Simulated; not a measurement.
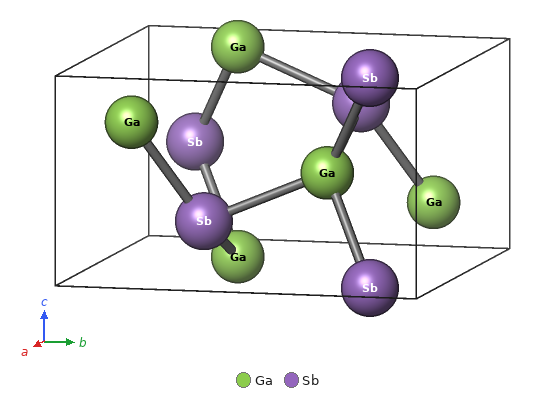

Structure drawing (ball-and-stick), viewed slightly off an axis. Atoms at the boundary of the conventional unit cell (the box) are drawn once for each face, edge or corner they touch. Cell: a = 7.46 Å, b = 7.46 Å, c = 4.24 Å, α = 90.00°, β = 90.00°, γ = 90.00°.

Starting structure: a structure type filled with these elements by a generator (whether the compound takes this form wasn't checked). Earlier steps of the study may have refined or changed the cell and positions. The program was used for an electronic-structure calculation on it.

Describe the arrangement of the atoms.

It has the composition GaSb. It is primitive tetragonal, space group P4_12_12 (No. 92). One cell contains 4 Ga, 4 Sb, 8 atoms in all. Each Ga has four Sb at about 2.7 Å. Sb is linked to four Ga at about 2.7 Å. The bonds build a three-dimensional framework.

Setup: DFT PBE, scalar-relativistic, plane waves, PAW; E_cut = 420 eV, k-point mesh 6×6×10, Gaussian smearing of 0.1 eV, no spin polarisation.

Does it come out as a metal, or with a gap?

No gap: in this calculation bands cross the Fermi level.

How charged are the atoms, by the Bader scheme?

Ga +0.29 e; Sb -0.29 e.

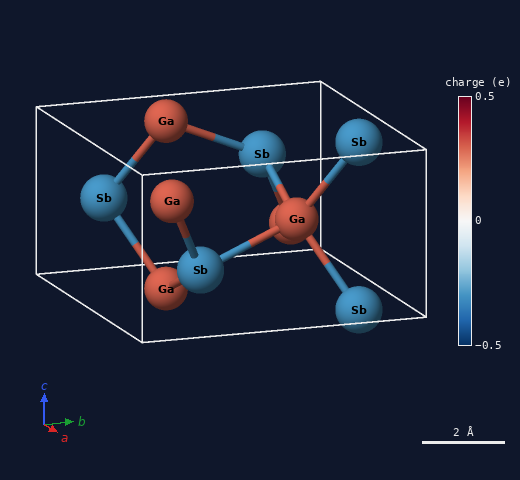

The atoms coloured by those charges. The run's cell of 8 atoms is drawn.

Is the structure in equilibrium?

Yes. All forces vanish to within 0.01 eV/Å. The pressure is 0.0 GPa, close to zero.

The PBE single point behind this (8 atoms in its input) took 8.5 min of wall time on one thread of Arm Neoverse V2, with a peak memory of 1.5 GiB. Command: `dft run input.yaml --threads 1 --pin off --max-ram 2560MiB --backend cpu --events-out ev --progress --plain --runs-dir out`. The host was shared with other jobs. The program was a development build.
